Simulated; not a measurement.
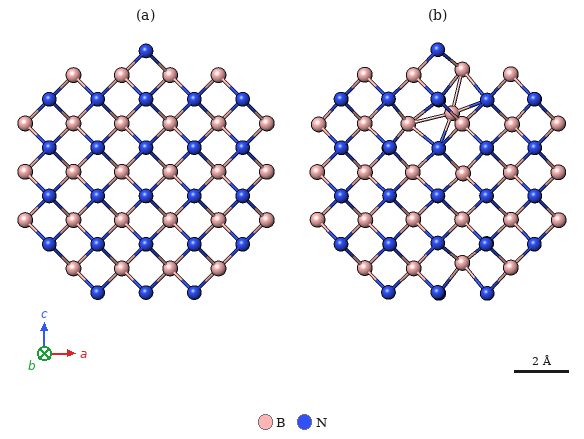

Left: perfect BN. Right: the same region with a pair of point defects, after relaxing the atoms in a supercell of 64 sites. Style: ball-and-stick. Shown: the atoms within 5.1 Å of one point, in a slice 5.0 Å thick across the line of sight, along the b axis.

Method: DFT, PBEsol, PAW, plane waves. Settings: plane-wave cutoff 420 eV; k-point mesh 1 × 1 × 1; mesh shifted by (0.25, 0.25, 0.25); collinear spin. Fermi-Dirac smearing of 0.01 eV. A uniform background neutralises the charged cell. The axes drawn are those of the host's conventional cell.

> Which defect is it?

A nitrogen atom is replaced by boron and an extra nitrogen atom is put between the host's atoms (an interstitial), the two sites 1.8 Å apart.

The charge state of the cell is +2.

> What does the relaxation do around it?

In the host the N atom has 4 B at 1.56 Å; the B atom ends with 3 N at 1.48 to 1.49 Å, 3 B at 1.72 Å. The N atom starts at a place that has, in the undisturbed host, about 4 B at 1.56 to 1.57 Å, 6 N at 1.80 to 1.81 Å around it and ends with 5 B at 1.49 to 1.70 Å. Of the host's atoms, a boron atom moves furthest from its site, by 0.21 Å. The B atom itself moves about 1.48 Å from where it was put, the exact value depending on how a shift of the host is counted. The N atom itself moves about 1.79 Å from where it was put, the exact value depending on how a shift of the host is counted. The cell's net moment is 1.00 μB.

Limits of the set-up: the periodic images lie only 7.2 Å apart, so the values are limited by the cell's size; the cell is charged, on a uniform background, and energies carry no finite-size correction.

Run time: the PBEsol relaxation behind this (65 atoms in its input) took 98 s (wall time) on 7 threads of Arm Neoverse V2. Command: `dft run in.yaml --threads 7 --pin off --max-ram 13300MiB --runs-dir r --events-out ev --progress --plain`. The machine was shared, and the program was a development build.
